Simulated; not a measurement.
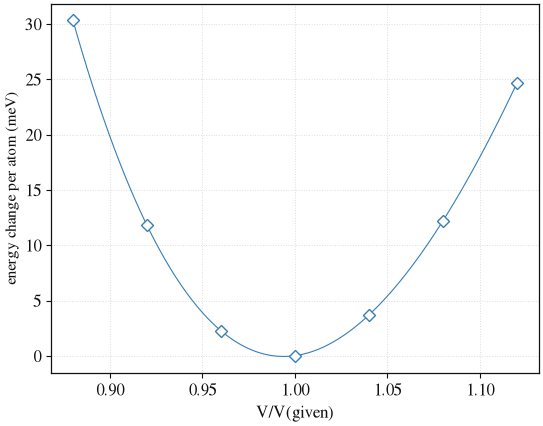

The figure shows the energy change per atom against V/V(given).

Method: plane-wave DFT, scalar-relativistic PAW made under PBE with cores redone for the functional, no dispersion; the given relaxed cell is scaled uniformly, energy at zero smearing counts from the unscaled cell, pressure at the given Fermi-Dirac smearing is positive in compression. Level: BLYP, no spin polarisation.

**For which of these solids was it computed?**
A. Yb, P6_3/mmc (No. 194), 37.4 Å³/atom
B. V, Pm-3m (No. 221), 15.2 Å³/atom
C. Ag, P6_3/mmc (No. 194), 19.4 Å³/atom

A, Yb: energy change per atom from 0.00 meV to 30.32 meV, V0 37.19 Å³/atom, B0 16.2 GPa. The others give: Ag, energy change per atom from 0.00 meV to 75.72 meV, V0 19.3 Å³/atom, B0 68.8 GPa; V, energy change per atom from 0 meV to 105 meV, V0 15.22 Å³/atom, B0 122 GPa.

Cost: 21 timed runs behind this (BLYP equation of state) took 0.6 to 16 s of wall time each (median 1.1 s), on 2 threads of Arm Neoverse V2 or Intel Xeon Platinum 8375C (Ice Lake), where recorded. Some hosts were shared, and the program was a development build.
